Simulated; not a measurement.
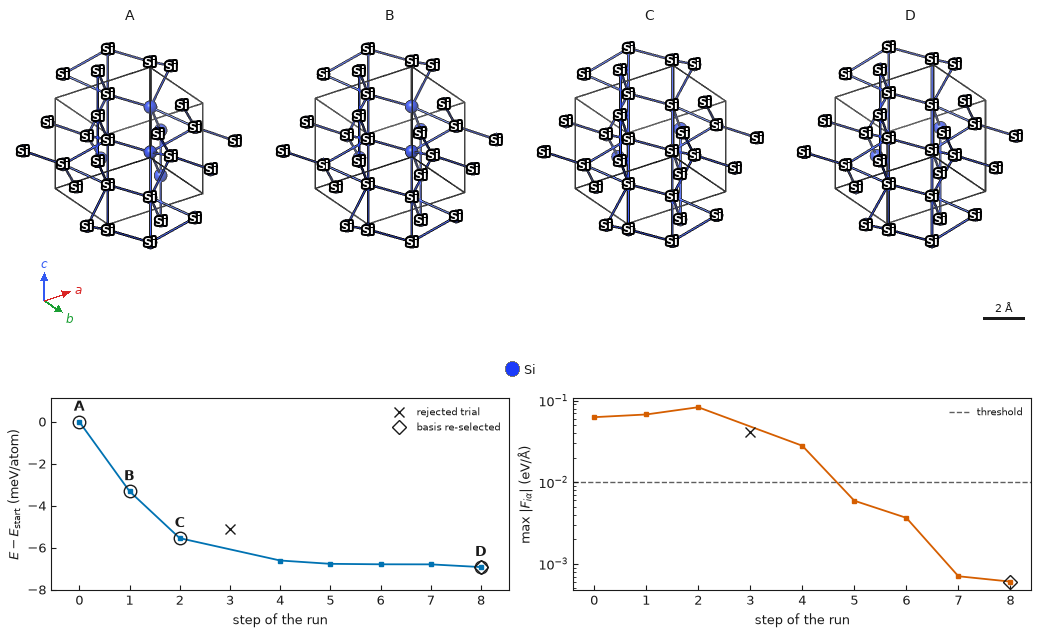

Frames of a relaxation of solid Si (a generated structure, set up in Pbcm), marked on the history of the run. A ball-and-stick model of the cell of the calculation, seen from a free direction.

The calculation used an electronic-structure code, DFT PBE, scalar-relativistic, plane waves, PAW. Settings: plane-wave cutoff 420 eV; k-point mesh 8 × 8 × 8; occupations gaussian; smearing width 0.1 eV; no spin polarisation; cell and atoms relaxed; force threshold 0.01 eV/Å; at most 80 steps.

Describe the path.

Over 6 accepted moves (8 points after the start) the energy falls by 6.9 meV per atom. The largest force component goes from 0.063 to 0.00061 eV/Å. Pressure: 0.19 GPa at the start and 0.02 GPa at the end. The line search rejected the trial step at point 3 of the run, counted from 0. The SCF was repeated once at an unchanged geometry on a basis and grid sized afresh for the cell, which shifted the energy by 0.1 meV per atom at most. The largest moves relative to the cell, 0.14 Å, are those of Si atoms. The volume changes by +2.6 %, with a 5.690 → 5.923 Å (+4.1 %), b 4.584 → 4.470 Å (−2.5 %), c 5.051 → 5.106 Å (+1.1 %). Among the contacts that change: Si–Si 2.553 → 2.520 Å, Si–Si 2.525 → 2.553 Å, Si–Si 2.493 → 2.466 Å, Si–Si 2.430 → 2.417 Å. Bond angles that change, for instance: Si–Si–Si 82.2° → 88.4°, Si–Si–Si 141.3° → 135.3°, Si–Si–Si 85.5° → 90.6°. The space group stays Pbcm (No. 57). Energy changes below include the shifts from bases selected anew. From step 0 to 1: Si atoms move most (0.03 Å), volume +1.3 %, energy −3.3 meV per atom. From step 1 to 2: Si atoms move most (0.06 Å), volume +1.1 %, energy −2.2 meV per atom. From step 2 to 8: Si atoms move most (0.06 Å), volume +0.2 %, energy −1.4 meV per atom.

```json
{"step": "0", "E − E(0), meV/atom": "0.00", "largest force component, eV/Å": "0.0628", "pressure, GPa": "0.19", "volume, Å³/atom": "16.469", "note": ""}
{"step": "1", "E − E(0), meV/atom": "-3.31", "largest force component, eV/Å": "0.0678", "pressure, GPa": "-0.18", "volume, Å³/atom": "16.685", "note": ""}
{"step": "2", "E − E(0), meV/atom": "-5.54", "largest force component, eV/Å": "0.0832", "pressure, GPa": "-0.25", "volume, Å³/atom": "16.865", "note": ""}
{"step": "3", "E − E(0), meV/atom": "-5.10", "largest force component, eV/Å": "0.0414", "pressure, GPa": "-0.93", "volume, Å³/atom": "17.218", "note": "rejected"}
{"step": "4", "E − E(0), meV/atom": "-6.61", "largest force component, eV/Å": "0.0281", "pressure, GPa": "0.48", "volume, Å³/atom": "16.821", "note": ""}
{"step": "5", "E − E(0), meV/atom": "-6.77", "largest force component, eV/Å": "0.0059", "pressure, GPa": "-0.15", "volume, Å³/atom": "16.910", "note": ""}
{"step": "6", "E − E(0), meV/atom": "-6.79", "largest force component, eV/Å": "0.0037", "pressure, GPa": "0.04", "volume, Å³/atom": "16.898", "note": ""}
{"step": "7", "E − E(0), meV/atom": "-6.79", "largest force component, eV/Å": "0.0007", "pressure, GPa": "0.00", "volume, Å³/atom": "16.898", "note": ""}
{"step": "8", "E − E(0), meV/atom": "-6.92", "largest force component, eV/Å": "0.0006", "pressure, GPa": "0.02", "volume, Å³/atom": "16.898", "note": "same geometry, new basis"}
```

Timing: the PBE cell relaxation behind this (8 atoms in its input) took 3.1 min of wall time on one thread of Arm Neoverse V2, with a peak memory of 0.59 GiB. Command: `dft run input.yaml --threads 1 --pin off --max-ram 2560MiB --backend cpu --events-out ev --progress --plain --runs-dir out`. The host was shared, so the time is rough. The program was a development build.
